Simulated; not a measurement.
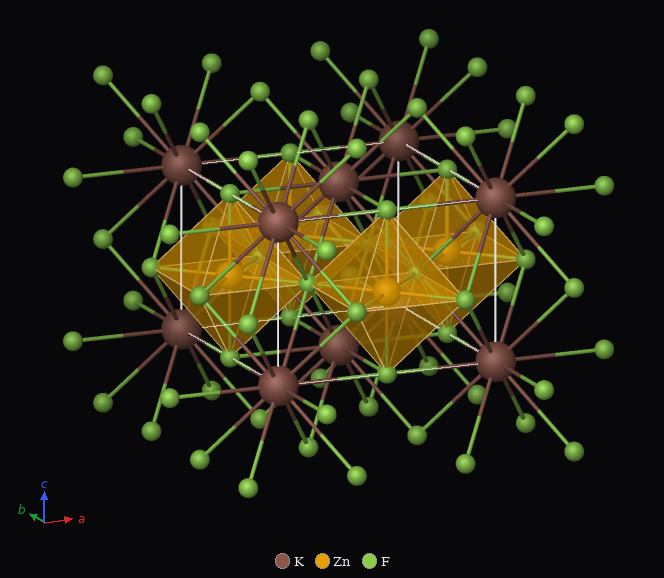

View slightly off an axis, drawn as a polyhedral model. The outline marks the conventional unit cell. Some atoms of the next cells are drawn as well.

KZnF3, space group Cmmm (No. 65), a = 5.665 Å, b = 5.779 Å, c = 4.046 Å, α = 90.00°, β = 90.00°, γ = 90.00°. Provenance: a structure type filled with these elements by a generator (whether the compound takes this form wasn't checked). The cell was then strained or its atoms displaced on purpose. The program was used for an electronic-structure calculation on it.

This one geometry was computed with an electronic-structure code (DFT, plane waves, PAW) at three levels of theory: PBE, r2SCAN and HSE06. It was relaxed with r2SCAN and then strained.

### Which level gives the highest pressure at this volume, and what does that say about its equilibrium volume?

Highest: PBE (4.8 GPa), which points to the largest equilibrium volume. Lowest, with the smallest volume: r2SCAN (0.0 GPa). Levels within 0.5 GPa of each other can't be told apart.

### How does the band gap change with the level of theory?

PBE: a gap of 3.87 eV, indirect; r2SCAN: a gap of 4.64 eV, indirect; HSE06: a gap of 6.36 eV, indirect.

### Collect the results in a table.

| level | cutoff (eV) | k-mesh of the run's cell | gap (eV) | pressure (GPa) |
| --- | --- | --- | --- | --- |
| PBE | 420 | 6×6×6 | 3.87 | 4.8 |
| r2SCAN | 500 | 6×6×6 | 4.64 | 0.0 |
| HSE06 | 420 | 4×4×4 | 6.36 | 2.0 |

Gaps are taken on the k-mesh, the band path or extra points of each run.

Wall-clock times with 5 atoms in the input: PBE single point, 2.1 s; r2SCAN single point, 4.7 s; HSE06 single point, 30 s. They ran on 4 threads of Arm Neoverse V1. Launch command: `dft run input.yaml --threads 4 --pin off --max-ram 4608MiB --backend cpu --events-out ev --progress --plain --runs-dir out`. The times give a sense of scale, and aren't a controlled comparison. The hosts were shared with other jobs. The program was a development build.
